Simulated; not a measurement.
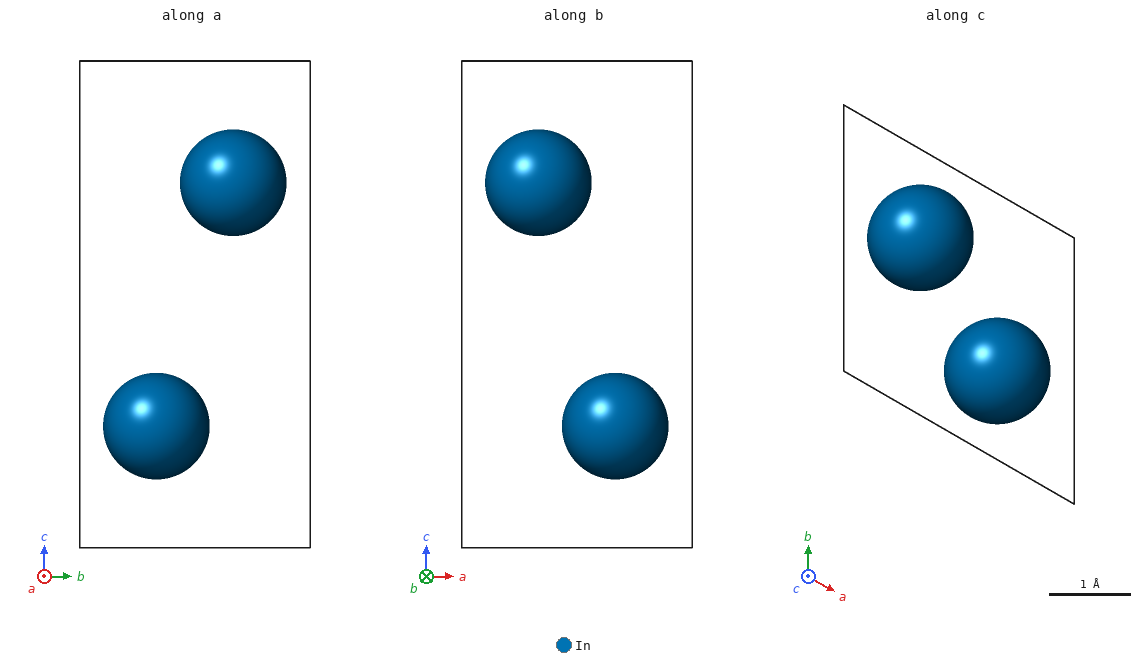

This spheres-only model is shown along the a axis, along the b axis and along the c axis. One conventional unit cell is framed, with atoms on its boundary repeated.

Lattice parameters: a = 3.2913 Å, b = 3.2913 Å, c = 6.0205 Å, α = 90.000°, β = 90.000°, γ = 120.000°.

> Set out the cell and atoms as a CIF with its space group and independent sites.

```cif
data_structure
_symmetry_space_group_name_H-M 'P 63/m m c'
_symmetry_Int_Tables_number 194
_cell_length_a 3.2913
_cell_length_b 3.2913
_cell_length_c 6.0205
_cell_angle_alpha 90.000
_cell_angle_beta 90.000
_cell_angle_gamma 120.000
_cell_volume 56.48
loop_
_atom_site_label
_atom_site_type_symbol
_atom_site_symmetry_multiplicity
_atom_site_Wyckoff_symbol
_atom_site_fract_x
_atom_site_fract_y
_atom_site_fract_z
_atom_site_occupancy
In1 In 2 d 0.3333 0.6667 0.7500 1
```

The structure was taken from a structure type filled with this element by a generator (whether the element takes this form wasn't checked). The geometry comes from a coarse first relaxation with DFT PBE, scalar-relativistic, plane waves, PAW.

The PBE cell relaxation behind this (2 atoms in its input) took 16 s on 2 threads (processor not recorded). The program was a development build.
